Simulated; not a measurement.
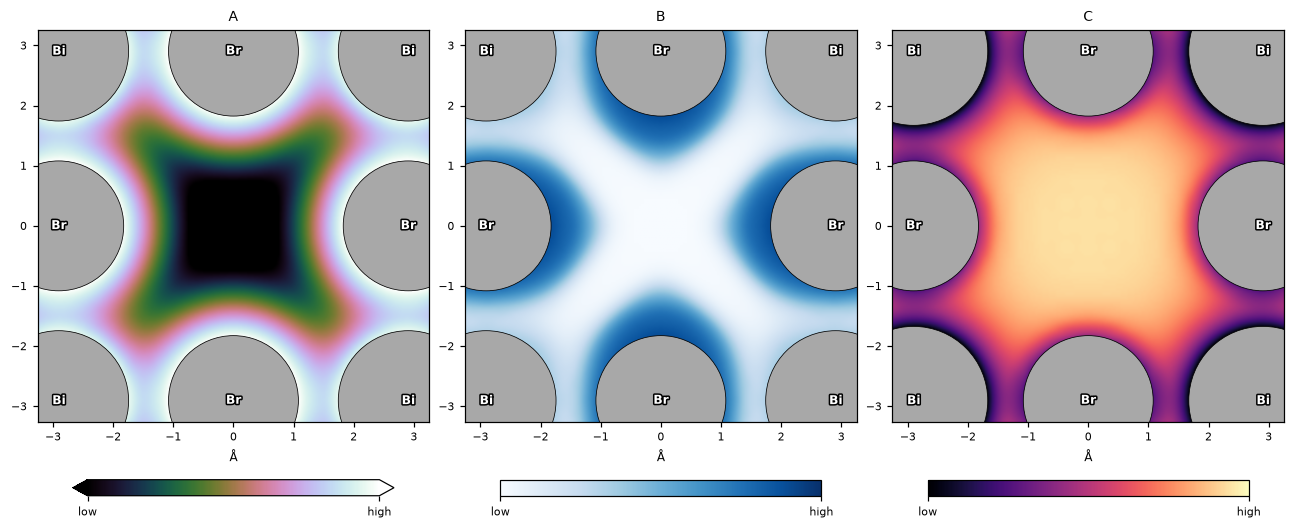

BiBr3: 3 fields on the (001) plane of the conventional cell, with unlabelled colour scales. Grey discs cover the atomic cores.

Space group Pm-3m; started from the ReO3 prototype, which need not be the ambient phase; changed on purpose from its base cell (volume × 1.040).

Theory: DFT PBE, scalar-relativistic, plane waves, PAW.

**Match the panels to the quantities (electron localisation function, electrostatic potential energy of an electron and valence pseudo-density).**

Panel A: valence pseudo-density. Panel B: electron localisation function. Panel C: electrostatic potential energy of an electron (low next to the atoms, rising into the space between them). From the grid: Bi–Br (2.91 Å): ρ at the midpoint is about 0.27 e/Å³; the ELF is about 0.30 at the midpoint.

The PBE single point behind this (4 atoms in its input) took 3.4 s of wall time on 2 threads of Arm Neoverse V2, with a peak memory of 0.43 GiB. The host was shared with other jobs. The program was a development build.
